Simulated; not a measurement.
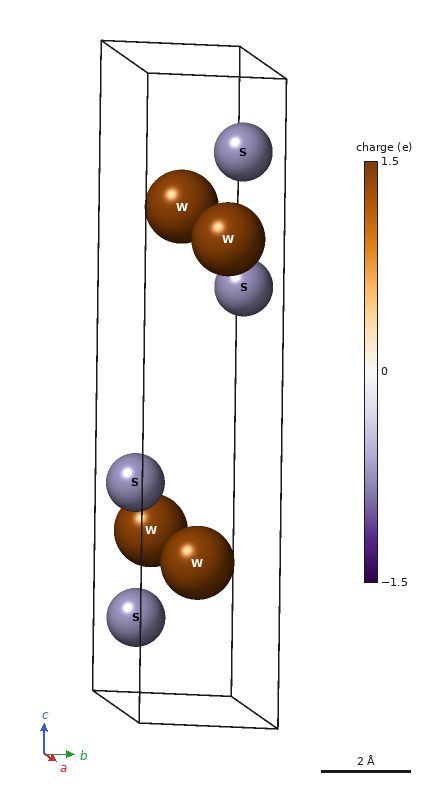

Crystal structure, spheres-only style, seen slightly off an axis. The parallelepiped is the simulation cell. The atoms of this WS$_{2}$ cell are coloured by their Bader charge.

Run with DFT PBE, scalar-relativistic, plane waves, PAW and these settings: an energy cutoff of 420 eV, a 10×10×2 k-point grid, Gaussian smearing of 0.02 eV, no spin polarisation.

Q: Which atoms are positive and which negative?

A: Most positive: W; most negative: S. Charges: about W +1.4 e; S -0.7 e.

Provenance: a structure type filled with these elements by a generator (whether the compound takes this form wasn't checked). Earlier steps of the study may have refined or changed the cell and positions. It was run through an electronic-structure code as a DFT input.

Cost: the PBE single point behind this (6 atoms in its input) needed 3 min (wall time) on one thread of Arm Neoverse V1, with a peak memory of 1.1 GiB. The host was shared, and the program was a development build.
